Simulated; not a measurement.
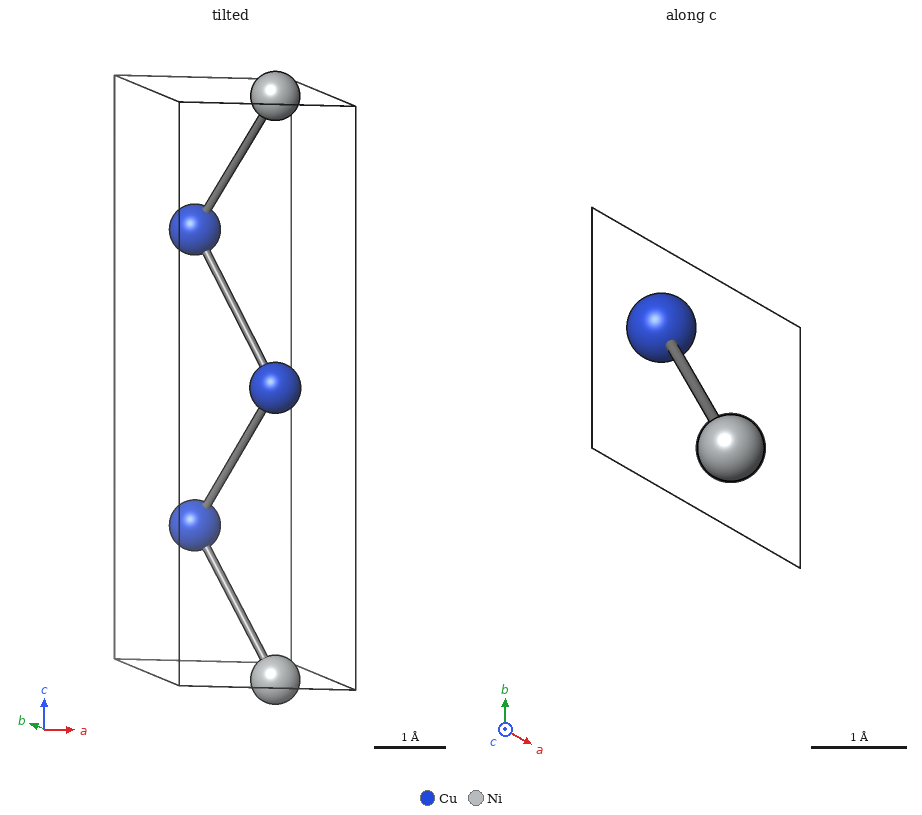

This ball-and-stick model is shown slightly off an axis and along the c axis. The frame is the conventional unit cell; atoms at its boundary are shown with their periodic copies. Cell: a = 2.53 Å, b = 2.53 Å, c = 8.38 Å, α = 90.00°, β = 90.00°, γ = 120.00°.

The starting point was a structure type filled with these elements by a generator (whether the compound takes this form wasn't checked). Earlier steps of the study may have refined or changed the cell and positions. A calculation with the program used it as input.

Give a description of the structure.

Answer. The stoichiometry is Cu3Ni. Space group P-6m2 (No. 187), lattice primitive hexagonal. The cell has 4 atoms, namely 3 Cu, 1 Ni. About every Ni there are six Cu and six Ni in an anticuboctahedral arrangement (about 2.5 Å to Cu, 2.5 Å to Ni). Cu takes two kinds of site: 2h with nine Cu and three Ni in an anticuboctahedral arrangement (about 2.5 Å to Cu, 2.5 Å to Ni); 1f with twelve Cu in an anticuboctahedral arrangement at about 2.5 Å. The bonds build a three-dimensional framework.

All computed values are from DFT PBE, scalar-relativistic, plane waves, PAW. Settings: a 420 eV plane-wave basis, 24×24×6 k-mesh, Gaussian smearing of 0.1 eV, no spin polarisation (a spin-restricted run, not always the ground state).

Is the electronic structure metallic or gapped?

Answer. No gap: in this calculation bands cross the Fermi level.

Predict the Bader charges.

Answer. Cu +0.02 e; Ni -0.05 e.

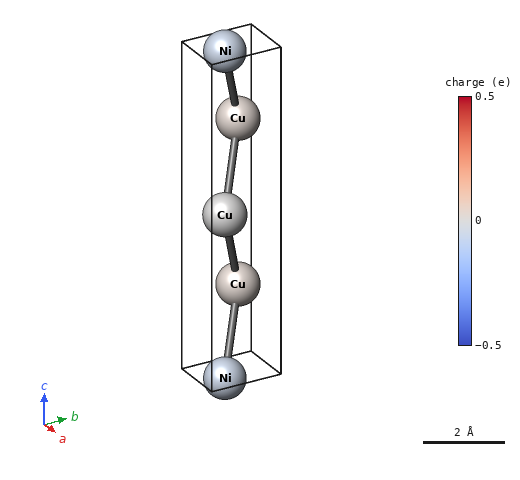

The atoms coloured by those charges. The run's cell of 4 atoms is drawn.

Does this geometry sit at a stationary point of the energy?

Answer. Yes. All forces vanish to within 0.01 eV/Å. The pressure is 0.0 GPa, close to zero.
